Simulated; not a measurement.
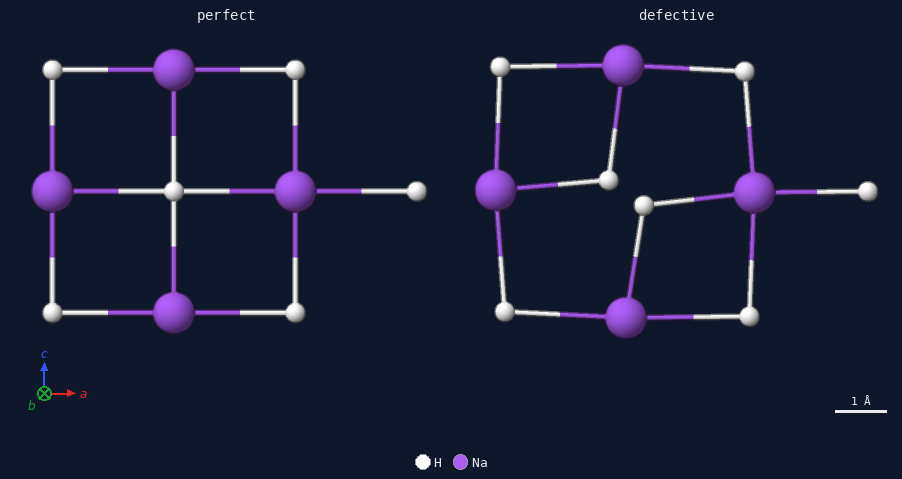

Left: perfect NaH. Right: the same region with one point defect, after relaxing the atoms in a supercell of 64 sites. A ball-and-stick model of the atoms within 4.6 Å of one point, in a slice 3.4 Å thick across the line of sight, seen along the b axis.

Theory: DFT, PBEsol, PAW, plane waves. Settings: plane-wave cutoff 420 eV; k-point mesh 1 × 1 × 1; mesh shifted by (0.25, 0.25, 0.25); collinear spin. Fermi-Dirac smearing of 0.01 eV. The axes drawn are those of the host's conventional cell.

**What kind of defect was made?**

An extra hydrogen atom is put between the host's atoms (an interstitial).

The charge state of the cell is 0.

**What does the relaxation do around it?**

The H atom starts at a place that has, in the undisturbed host, about 1 H at 1.20 Å, 1 Na at 1.20 Å around it and ends with 1 H at 1.01 Å. Of the host's atoms, a hydrogen atom moves furthest from its site, by 0.46 Å. The H atom itself moves about 0.91 Å from where it was put, the exact value depending on how a shift of the host is counted. The cell's net moment is 1.00 μB.

The PBEsol relaxation behind this (65 atoms in its input) took 98 s of wall time on 7 threads of Arm Neoverse V2. Launch command: `dft run in.yaml --threads 7 --pin off --max-ram 13300MiB --runs-dir r --events-out ev --progress --plain`. The machine was shared with other jobs. The program was a development build.
